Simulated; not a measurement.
Band-structure calculation, with input and output: LiTaF6

The run: band-structure calculation of LiTaF6 (P312, 8 atoms in the cell). Method and program: DFT r2SCAN, scalar-relativistic, plane waves, PAW, no spin polarisation.

The structure was made by a generator, so it may or may not be a known phase. Figures and captions count atoms from 1; the log counts them from 0 in places.

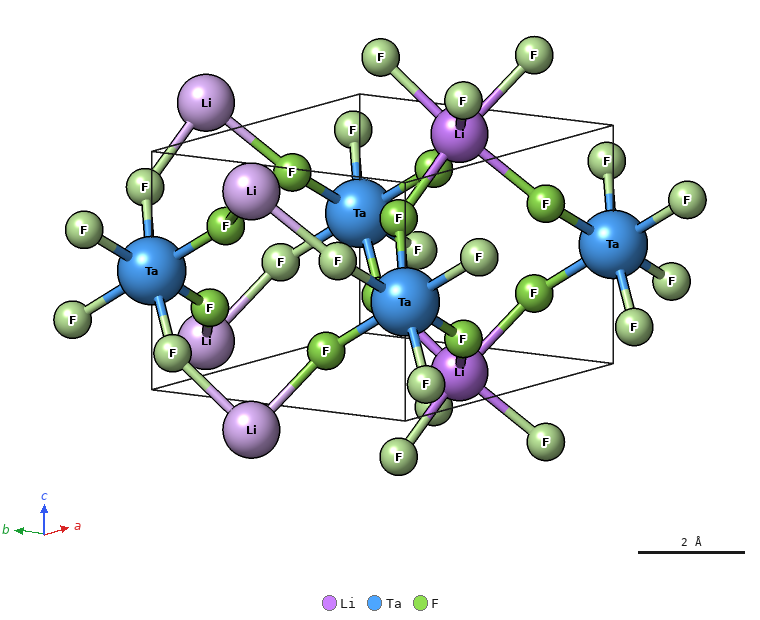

Figure 1. The structure (ball-and-stick view of the cell of the calculation, seen at an oblique angle; neighbours outside the cell are drawn fainter). Near neighbours in the crystal (not all of them lie inside the picture): Li has 6 F at 2.11 Å; Ta has 6 F at 1.92 Å; F has 1 Li at 2.11 Å and 1 Ta at 1.92 Å.

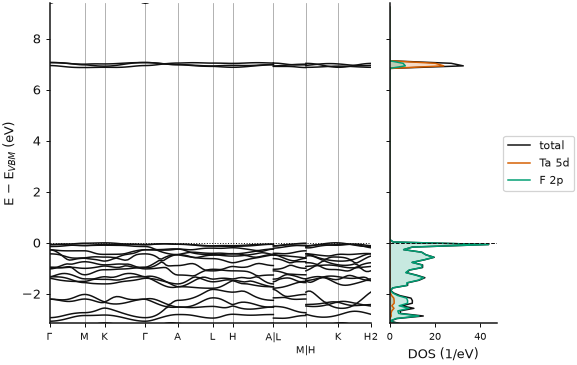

Figure 2. Band structure along Γ–M–K–Γ–A–L–H–A|L–M|H–K–H2 and density of states (projected on Löwdin-orthogonalised atomic shells), with energies from the valence-band top. There is a gap of 6.87 eV on this path, direct, at K.

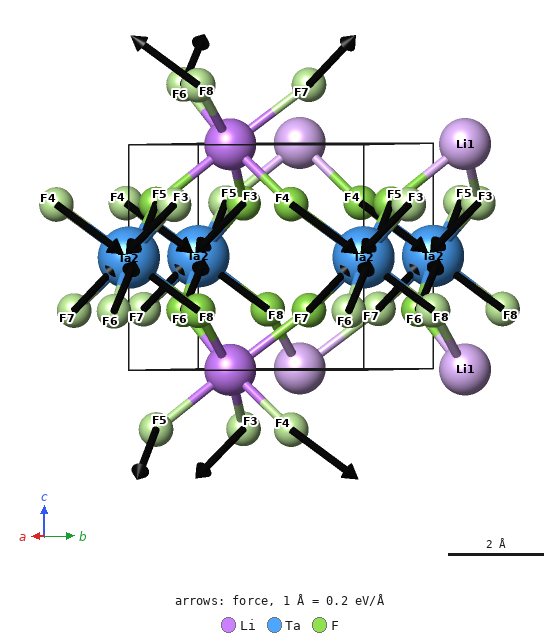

Figure 3. Forces on the atoms as black arrows (ball-and-stick view of the cell of the calculation, seen at an oblique angle; neighbours outside the cell are drawn fainter; atoms are numbered from 1 in the order of the input). The largest act on all 6 F atoms (0.36 eV/Å). The geometry is not a stationary point of this energy.

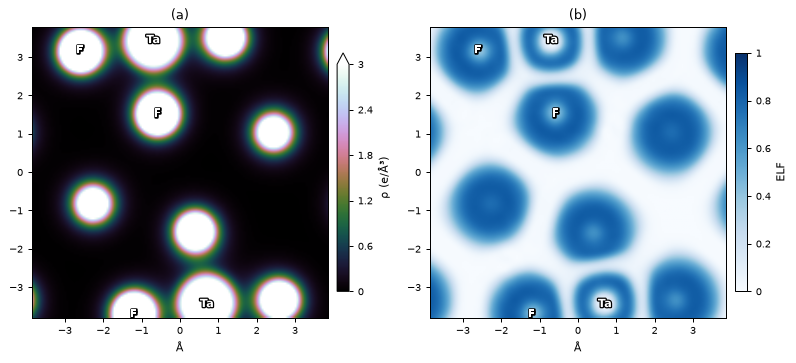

Figure 4. (a) valence charge density (pseudo); (b) electron localisation function on the (111) plane of the conventional cell. Ta–F (1.92 Å): ρ is about 0.98 e/Å³ halfway; the ELF peaks at about 0.80 in the valence shell of F, 0.6 Å from its nucleus, and drops to about 0.20 between the two atoms. Away from the nuclei the density in this plane falls to 0.005 e/Å³ at its lowest. The strong features right at Ta lie inside the PAW spheres (semicore, d or f shells) and say nothing about bonding. The fields are those of the smooth PAW valence density.

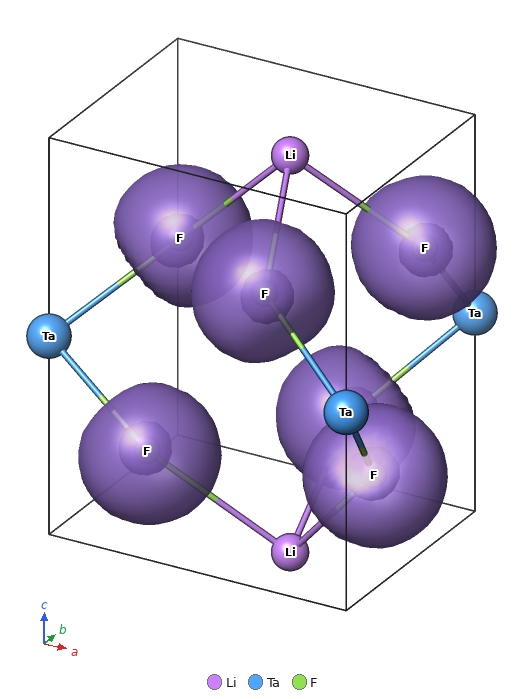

Figure 5. Isosurface of the electron localisation function at 0.7 (purple), seen slightly off an axis. Core shells and regions of very low density are left out. Sticks mark near contacts. The outline is the cell set on symmetry axes. Values along the shortest contacts: Ta–F (1.92 Å): the ELF peaks at about 0.80 in the valence shell of F, 0.6 Å from its nucleus, and drops to about 0.20 between the two atoms. Li–F (2.11 Å): the ELF is about 0.35 at the midpoint.

The input and output of the run follow.

Input file
```yaml
crystal:
  lattice:
    - [5.1316363908, 0.0, 0.0]
    - [-2.5658181954, 4.4441274774, 0.0]
    - [0.0, 0.0, 4.7969529131]
  atoms:
    - { symbol: Li, position: [0.6666666667, 0.3333333333, 0.0] }
    - { symbol: Ta, position: [0.0, 0.0, 0.5] }
    - { symbol: F, position: [0.3175267703, 0.2865473047, 0.7359962073] }
    - { symbol: F, position: [0.9690205344, 0.6824732297, 0.7359962073] }
    - { symbol: F, position: [0.7134526953, 0.0309794656, 0.7359962073] }
    - { symbol: F, position: [0.3175267703, 0.0309794656, 0.2640037927] }
    - { symbol: F, position: [0.7134526953, 0.6824732297, 0.2640037927] }
    - { symbol: F, position: [0.9690205344, 0.2865473047, 0.2640037927] }
basis:
  ecutwfc: 500
kpoints:
  mp_grid: { grid: [6, 6, 6] }
  band_path:
    path:
      - [[0.0, 0.0, 0.0], [0.5, 0.0, 0.0], [0.33333333, 0.33333333, 0.0], [0.0, 0.0, 0.0], [0.0, 0.0, 0.5], [0.5, 0.0, 0.5], [0.33333333, 0.33333333, 0.5], [0.0, 0.0, 0.5]]
      - [[0.5, 0.0, 0.5], [0.5, 0.0, 0.0]]
      - [[0.33333333, 0.33333333, 0.5], [0.33333333, 0.33333333, 0.0], [0.33333333, 0.33333333, -0.5]]
    npoints: 14
hamiltonian:
  xc: r2scan
scf:
  occupations: { method: gaussian, width: 0.02 }
  n_extra_bands: 20
output:
  forces: true
  stress: true
  eigenvalues: true
  populations: true
  dos: { projected: true, de: 0.02, nscf_kmesh: { grid: [9, 9, 9] } }
  bader: true
  write_density: true
  write_potential: true
  elf: true
  volumetric_format: npy
```

Launch command:
```bash
dft run input.yaml --threads 4 --pin off --max-ram 8192MiB --backend cpu --events-out ev --progress --plain --runs-dir out
```

What the program printed
```
scf.n_extra_bands = 20 over 29 filled bands (N_el = 58.0): the run solves 49 bands
Engine: dft, aarch64-unknown-linux-gnu
Pseudopotentials: kind: paw
Pseudopotential: Li, paw, valence charge 3, recommended cutoff 500 eV (meta_gga), Li.paw
Pseudopotential: Ta, paw, valence charge 13, recommended cutoff 500 eV (meta_gga), Ta.paw
Pseudopotential: F, paw, valence charge 7, recommended cutoff 500 eV (meta_gga), F.paw
Functional definition: r2SCAN
  parameter k0 = 0.174
  parameter k1 = 0.065
  parameter a1 = 4.9479
  exchange = r2scan_x(k0 = k0, k1 = k1, a1 = a1)
  correlation = r2scan_c
Crystal: 8 atoms, lattice volume = 109.398 Å³
Basis set: ecut = 500 eV, 2777 PW (Γ), exchange–correlation on 160×160×144 points (64 copies of the dense FFT grid, shifted against one another)
Bands: 49, of which v1, the nominal top of the filled ones, is band 29 counted from 1 (28 counted from 0)
Symmetry: 6 space group operations
Space group: P312 (ITA 149), of the structure as read, at distance tolerance 4.8e-5 Å
k-points: 34 of 216 (time reversal used)
Non-local potential: Li, projectors of the file, l = 0: 3, l = 1: 2, l = 2: 1
Non-local potential: Ta, projectors of the file, l = 0: 3, l = 1: 2, l = 2: 2, l = 3: 1
Non-local potential: F, projectors of the file, l = 0: 2, l = 1: 2, l = 2: 1
PAW form: soft (Blöchl's): semilocal exchange-correlation on the pseudo side does not see the compensation charge
PAW frozen core: Ta, regenerated for the run's functional (the file was generated under x = pbe(κ = 0.804, μ = 0.2195149727645171), c = pbe(β = 0.06672455060314922))
PAW frozen core: F, regenerated for the run's functional (the file was generated under x = pbe(κ = 0.804, μ = 0.2195149727645171), c = pbe(β = 0.06672455060314922))
PAW one-centre angular grid: Li, 302 points (default); XC on 327 of its mesh's 2665 points in the sphere
PAW one-centre angular grid: Ta, 590 points (default); XC on 160 Gauss nodes
PAW one-centre angular grid: F, 302 points (default); XC on 160 Gauss nodes
Initial density: superposition of atomic densities (neutral atoms: chi_scale 0, normalization atom), corrected by the library's trained network
Initial wavefunctions: pseudopotential atomic-orbital guess
Functional: x = r2scan, c = r2scan; τ floored in thin density (d = 2e-4 eV/Å³)
SCF iter   1: F=—  HF=-15018.283389 eV  |F-HF|=—  |Δ(HF+E_count)|=         —  Δρ=1.12e-2  dr2=1.66e-1  dr2_τ=2.84e-1  ethr=1.77e-3  ⟨swp⟩=5.9  Hψ=7489  notcnv=0  defer=146
preconditioner: auto → Resta (q_TF=auto, 2.454 Å⁻¹)  ε∞=2.3  [insulator: Δε(μ)=7.211 eV  Ē_g=21.921 eV  σ=0.020 eV  W_gap=1.00  n_scr=26 (ndim 8)  ℏωp=24.6 eV  f_vac=0.188  D(μ)=0.00/eV (n_scr^D=0)  ε∞_Penn≈2.3]
SCF iter   2: F=—  HF=-15018.337755 eV  |F-HF|=—  |Δ(HF+E_count)|=   5.44e-2  Δρ=5.81e-3  dr2=9.86e-3  dr2_τ=8.54e-3  ethr=2.87e-4  ⟨swp⟩=3.5  Hψ=3171  notcnv=0  defer=461
SCF iter   3: F=—  HF=-15018.337964 eV  |F-HF|=—  |Δ(HF+E_count)|=   2.10e-4  Δρ=2.27e-3  dr2=2.42e-3  dr2_τ=4.86e-4  ethr=1.70e-5  ⟨swp⟩=2.1  Hψ=2059  notcnv=0  defer=461
SCF iter   4: F=—  HF=-15018.337994 eV  |F-HF|=—  |Δ(HF+E_count)|=   2.99e-5  Δρ=6.10e-4  dr2=1.38e-4  dr2_τ=3.46e-5  ethr=4.16e-6  ⟨swp⟩=1.0  Hψ=1205  notcnv=0  defer=461
SCF iter   5: F=—  HF=-15018.338012 eV  |F-HF|=—  |Δ(HF+E_count)|=   1.81e-5  Δρ=8.65e-5  dr2=3.24e-6  dr2_τ=6.40e-7  ethr=2.39e-7  ⟨swp⟩=1.0  Hψ=1205  notcnv=0  defer=461
SCF iter   6: F=—  HF=-15018.338006 eV  |F-HF|=—  |Δ(HF+E_count)|=   6.16e-6  Δρ=8.68e-6  dr2=4.79e-8  dr2_τ=1.08e-8  ethr=1.72e-10  ⟨swp⟩=13.0  Hψ=13161  notcnv=0
SCF iter   7: F=-15018.338006 eV  HF=-15018.338006 eV  |F-HF|=1.54e-9  |Δ(HF+E_count)|=   4.07e-8  Δρ=1.06e-6  dr2=1.30e-9  dr2_τ=1.39e-10  ethr=8.26e-11  ⟨swp⟩=5.2  Hψ=7411  notcnv=0
SCF 1 converged in 7 iterations: F = -15018.338006 eV  dr2 = 1.30e-9
  greatest PAW one-centre occupation: 0.999 electrons in one spin orbital (limit 2), on the Li atom at site 0 (counted from 0), in its partial waves of l = 0
NSCF: frozen V_eff on 143 k-points
NSCF: frozen V_eff on 88 k-points
SCF converged after 7 iterations
Free energy (F): -15018.338006 eV
Harris-Foulkes:  -15018.338006 eV  (|F-HF|=1.54e-9)
Internal energy: -15018.338006 eV  (E = F + TS)
E sigma→0 (E₀):  -15018.338006 eV
Fermi energy:    2.840473 eV
--- Per-component energies (eV) ---
  E_band       = -758.575624
  E_kinetic    = 1626.345653
  E_local      = -5393.104628  (includes V_loc(G=0)·N_el)
  E_nonlocal   = 416.148115
  E_hartree    = 2004.714670
  E_xc         = -687.210727
  E_vxc        = -930.635117  (∫ρ·V_xc dr)
  E_paw        = -9661.661286  (= ΣΔE_a)
  E_vpaw       = -550.991489  (= ΣTr[D̂ρ^β])
  E_aug_tail   = 0.005694  (compensation charges beyond the density's cutoff)
  E_vtau       = 64.227602  (kinetic-family band-sum trace: ∫τ·v_τ [+ j·A + Jᵃ·Aᵃ] dr)
  E_ewald      = -3322.630867
  E_core_change = -0.944629  (= ΣΔE_core)
  E_smearing   = -0.000000  (= −TS)
  E_closure    = 0.000000  (closes the sum)
  Σ components = -15018.338006   (vs F -15018.338006, Δ=0.00e0)
--- Forces (eV/Å), atoms counted from 1 ---
  atom   1  Li     0.00000000     0.00000000    -0.00000000
  atom   2  Ta     0.00000000     0.00000000     0.00000000
  atom   3  F     -0.14462615    -0.25848585    -0.21304652
  atom   4  F     -0.15154224     0.25449284    -0.21304652
  atom   5  F      0.29616839     0.00399301    -0.21304652
  atom   6  F     -0.29616839     0.00399301     0.21304652
  atom   7  F      0.15154224     0.25449284     0.21304652
  atom   8  F      0.14462615    -0.25848585     0.21304652
  max |Σ_I F_I| component: 5.55e-17 eV/Å
--- Stress (GPa, compression-positive) ---
       -4.015550      -0.000000       0.000000
       -0.000000      -4.015550       0.000000
        0.000000      -0.000000      -4.209938
  P = ⅓ Tr σ = -4.0803 GPa (-40.803 kbar)
--- Band table (eV; the first three rows and the last of 34) ---
  k-point 0: bands = ["-68.5688", "-42.3690", "-34.4906", "-34.4906", "-34.4811", "-22.0738", "-21.6974", "-21.6974", "-21.0656", "-21.0429", "-21.0429", "-3.9623", "-3.9623", "-3.6645", "-3.5257", "-2.7994", "-2.7994", "-1.9806", "-1.9233", "-1.9233", "-1.6141", "-1.5549", "-1.5549", "-1.0256", "-0.8640", "-0.8640", "-0.7363", "-0.6623", "-0.6623", "6.3529", "6.4705", "6.4705", "8.7917", "10.8240", "10.8240", "14.3052", "15.5716", "15.5716", "15.6151", "15.9342", "16.6152", "16.6152", "16.8876", "19.1870", "19.2704", "19.8144", "19.8144", "20.3278", "20.4763"]
  k-point 1: bands = ["-68.5688", "-42.3689", "-34.4905", "-34.4905", "-34.4818", "-22.0464", "-21.7225", "-21.6889", "-21.0955", "-21.0539", "-21.0153", "-3.9704", "-3.8570", "-3.5833", "-3.4334", "-2.9608", "-2.8224", "-2.1126", "-2.0266", "-1.9376", "-1.5902", "-1.4720", "-1.3560", "-1.1289", "-0.8728", "-0.8628", "-0.8607", "-0.6447", "-0.6421", "6.3800", "6.4488", "6.4515", "9.0643", "10.8420", "10.9567", "13.5009", "15.6500", "15.6571", "15.6788", "16.5723", "16.6018", "16.7657", "16.8222", "18.5394", "19.3959", "19.4082", "19.5543", "19.7735", "20.2903"]
  k-point 2: bands = ["-68.5688", "-42.3689", "-34.4903", "-34.4902", "-34.4830", "-21.9859", "-21.7386", "-21.7066", "-21.1614", "-21.0360", "-20.9991", "-3.8770", "-3.7406", "-3.4604", "-3.1185", "-3.0976", "-2.9946", "-2.3063", "-2.1311", "-2.1275", "-1.5775", "-1.4832", "-1.2048", "-1.1296", "-1.0044", "-0.8773", "-0.8434", "-0.6314", "-0.6313", "6.4073", "6.4103", "6.4283", "9.7880", "10.9939", "11.1134", "12.2903", "15.6968", "15.8137", "15.8658", "16.1805", "16.6908", "17.2028", "17.8795", "18.4149", "18.4746", "18.7468", "18.8625", "19.3697", "19.6941"]
  k-point 33: bands = ["-68.5688", "-42.3689", "-34.4924", "-34.4919", "-34.4812", "-21.8862", "-21.7369", "-21.7020", "-21.1929", "-21.0945", "-21.0184", "-3.9150", "-3.7658", "-3.2993", "-3.1177", "-3.0343", "-2.9105", "-2.2424", "-1.9821", "-1.8693", "-1.6880", "-1.5683", "-1.4657", "-1.2834", "-1.2345", "-1.0499", "-0.6527", "-0.6484", "-0.6457", "6.3195", "6.3204", "6.3767", "10.9592", "10.9834", "11.7878", "11.9982", "12.8373", "15.0390", "15.9446", "16.1710", "17.0381", "17.6090", "17.8289", "18.1872", "18.4605", "19.8331", "20.6965", "20.9231", "21.9258"]
--- Löwdin populations: 8 sites ---
  site symbol       q [e]
     0     Li      2.2292
     1     Ta     10.7630
     2      F      7.4659
     3      F      7.4659
     4      F      7.4659
     5      F      7.4659
     6      F      7.4659
     7      F      7.4659
  spilling = 0.003659 (of n_electrons = 58.000000)
--- Bader charges: 8 sites ---
  site symbol  charge [e]  shift [e]
     0     Li      0.9383     0.0004
     1     Ta      3.2962     0.0080
     2      F     -0.7057     0.0014
     3      F     -0.7057     0.0014
     4      F     -0.7057     0.0014
     5      F     -0.7057     0.0014
     6      F     -0.7057     0.0014
     7      F     -0.7057     0.0014
  estimated error of the sums over rays = 4.7e-4 e
```

File bader_charges.tsv
```
# site	symbol	x_ang	y_ang	z_ang	partial_charge_e	electrons	volume_ang3	relative_density_drop	shared_charge_e	partial_wave_shift_e
# quadrature_error_electrons = 4.7e-4
0	Li	2.5658	1.4814	0.0000	0.93828	2.06172	3.37	-	0.93828	0.00044
1	Ta	0.0000	0.0000	2.3985	3.29618	69.70382	8.86	-	3.29618	0.00801
2	F	0.8942	1.2735	3.5305	-0.70575	9.70575	15.90	-	-0.70575	0.00141
3	F	3.2216	3.0330	3.5305	-0.70574	9.70574	15.90	-	-0.70574	0.00141
4	F	3.5817	0.1377	3.5305	-0.70574	9.70574	15.90	-	-0.70574	0.00141
5	F	1.5499	0.1377	1.2664	-0.70574	9.70574	15.90	-	-0.70574	0.00141
6	F	1.9101	3.0330	1.2664	-0.70574	9.70574	15.90	-	-0.70574	0.00141
7	F	4.2374	1.2735	1.2664	-0.70574	9.70574	15.90	-	-0.70574	0.00141
```

Key numbers

```json
{"quantity": "outcome", "value": "converged"}
{"quantity": "space group (tolerance 0.01 Å)", "value": "P312 (149)"}
{"quantity": "electrons treated", "value": "58"}
{"quantity": "free energy", "value": "−15018.3380 eV"}
{"quantity": "Fermi energy", "value": "2.840 eV"}
{"quantity": "gap on the k-point mesh", "value": "6.87 eV"}
{"quantity": "gap on the band path", "value": "6.87 eV"}
{"quantity": "pressure", "value": "−4.08 GPa"}
{"quantity": "largest force (length of the vector)", "value": "0.365 eV/Å"}
{"quantity": "hardware", "value": "4 threads of Arm Neoverse V2, 24 GiB of memory available, shared host"}
{"quantity": "wall time", "value": "60 s (CPU time 3.9 min)"}
{"quantity": "peak memory", "value": "0.98 GiB"}
```

Notes

Spin–orbit coupling is left out, which matters for Ta.
